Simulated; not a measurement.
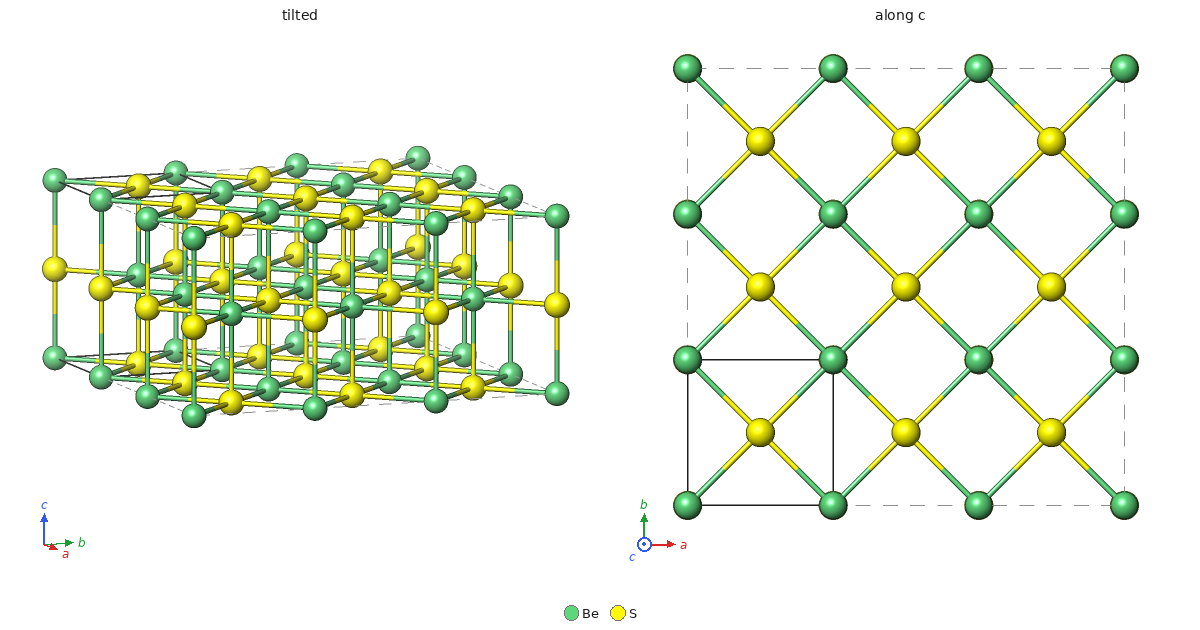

An orthographic ball-and-stick view of the structure, slightly off an axis and along the c axis. The picture spans 3×3×1 cells, one conventional unit cell being drawn with solid lines.

BeS, space group I4/mmm (No. 139), a = 3.28 Å, b = 3.28 Å, c = 4.55 Å, α = 90.00°, β = 90.00°, γ = 90.00°.

Results below were computed with an electronic-structure code, DFT, r2SCAN, plane waves, PAW; the settings were wavefunction cutoff 500 eV, k-points about 0.24 Å⁻¹ apart, no spin polarisation.

**Is the electronic structure metallic or gapped?**

A semiconductor at this level, with a gap of 1.18 eV, indirect; the smallest direct gap is 4.57 eV.

**How far is the cell from zero pressure?**

The computed pressure is 2.2 GPa (compressed: it would expand). The stress isn't hydrostatic: its largest component is 3.6 GPa in size.

The starting point was a structure type filled with these elements by a generator (whether the compound takes this form wasn't checked). The cell was then strained or its atoms displaced on purpose. It was run through an electronic-structure code as a DFT input.

Run time: the r2SCAN single point behind this (2 atoms in its input) took 3.3 s of wall time on 4 threads of Intel Xeon Platinum 8259CL (Skylake/Cascade Lake). Launch command: `dft run input.yaml --threads 4 --pin off --max-ram 3686MiB --backend cpu --events-out ev --progress --plain --runs-dir out`. The host was shared, and the program was a development build.
